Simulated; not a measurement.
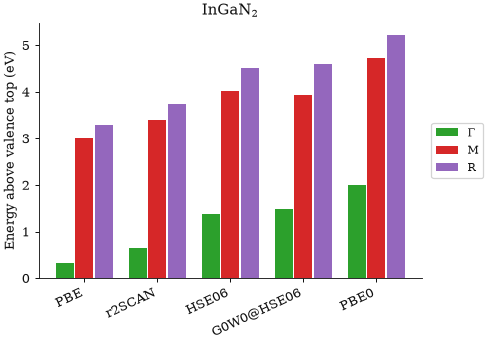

Lowest conduction level at each named k point, counted from the valence-band top at Γ, by several methods on one cell of InGaN₂ (ordered alloy on zincblende lattice), space group P-4m2, 4 atoms in the cell, relaxed with r2SCAN; a = 3.340 Å, c = 4.792 Å (tetragonal axes). All runs are without spin-orbit coupling and carry no moments. The cell is at 5 GPa in PBE.

```
    method  program  Γ (eV)  M (eV)  R (eV)
       PBE  unnamed    0.32    3.01    3.28
    r2SCAN  unnamed    0.64    3.39    3.73
     HSE06  unnamed    1.37    4.02    4.52
G0W0@HSE06  unnamed    1.49    3.94    4.60
      PBE0  unnamed    2.01    4.73    5.22
```

Estimate the G0W0@PBE values. It was run as: PBE, built-in PAW set, 4×4×4 k mesh, 420 eV cutoff, fixed occupations, G0W0 with empty bands 201, screening cutoff 140 eV and frequency treatment contour deformation.

It starts from PBE, whose row gives 0.32 eV at Γ. G0W0@PBE gives 0.76 eV at Γ, 3.24 eV at M and 3.79 eV at R, which is +0.44 eV from PBE at Γ.

Does G0W0@PBE shift these levels rigidly from PBE?

The shifts are +0.44 eV at Γ, +0.23 eV at M and +0.51 eV at R: a spread of 0.28 eV on a mean of 0.39 eV, so one shift doesn't describe them. Over all 7 corrected points, named or not, the shifts from that run's own start go from +0.24 to +0.69 eV.

How do the methods rank at Γ?

From low to high: PBE 0.32, r2SCAN 0.64, G0W0@PBE 0.76, HSE06 1.37, G0W0@HSE06 1.49, PBE0 2.01 eV. Too close to rank are r2SCAN against G0W0@PBE (different meshes and cutoffs) and HSE06 against G0W0@HSE06 (different meshes).

Settings. PBE: built-in PAW set, 8×8×6 k mesh, 420 eV cutoff, Fermi-Dirac smearing of 0.02 eV. r2SCAN: built-in PAW set, 8×8×6 k mesh, 500 eV cutoff, fixed occupations. HSE06: built-in PAW set, 6×6×4 k mesh, 420 eV cutoff, fixed occupations. G0W0@HSE06: HSE06, built-in PAW set, 4×4×4 k mesh, 420 eV cutoff, fixed occupations, G0W0 with empty bands 201, screening cutoff 140 eV and frequency treatment contour deformation. PBE0: built-in PAW set, 6×6×4 k mesh, 420 eV cutoff, fixed occupations.

These are six of the 8 methods that were run on this cell. The cell was built by a generator and needn't be a form met in nature. r2SCAN, HSE06, G0W0@HSE06 and PBE0: the PAW data sets were made with another functional. LDA, GGA and most meta-GGA functionals understate gaps. G0W0@PBE and G0W0@HSE06: the filled d shell of Ga and In makes GW gaps converge slowly, so they lie under their value at the basis limit. HSE06 and PBE0: the k mesh is thin for exact exchange. G0W0@PBE: the k mesh is coarse, so the values aren't converged. G0W0@PBE: the GW screening of so narrow a gap isn't settled on this k mesh. G0W0@HSE06: the k mesh is coarse, so the values aren't converged, least of all with exact exchange. The GW values are at finite bands, cutoffs and mesh, short of the basis limit.

Cost: 6 timed runs behind this (inputs of 4 atoms) took 5.8 s to 7.7 min of wall time each (median 88 s), on 2 threads of Intel Xeon at 2.5 GHz (Skylake/Cascade Lake), where recorded. Of these: PBE band structure, 5.8 s; r2SCAN single point, 11 s; HSE06 single point, 87 s; PBE0 single point, 88 s. Launch command of the longest: `dft run input.yaml --threads 2 --pin off --max-ram 3686MiB --backend cpu --events-out ev --progress --plain --runs-dir out`. This isn't a like-for-like benchmark. Some hosts were shared, and the program was a development build.
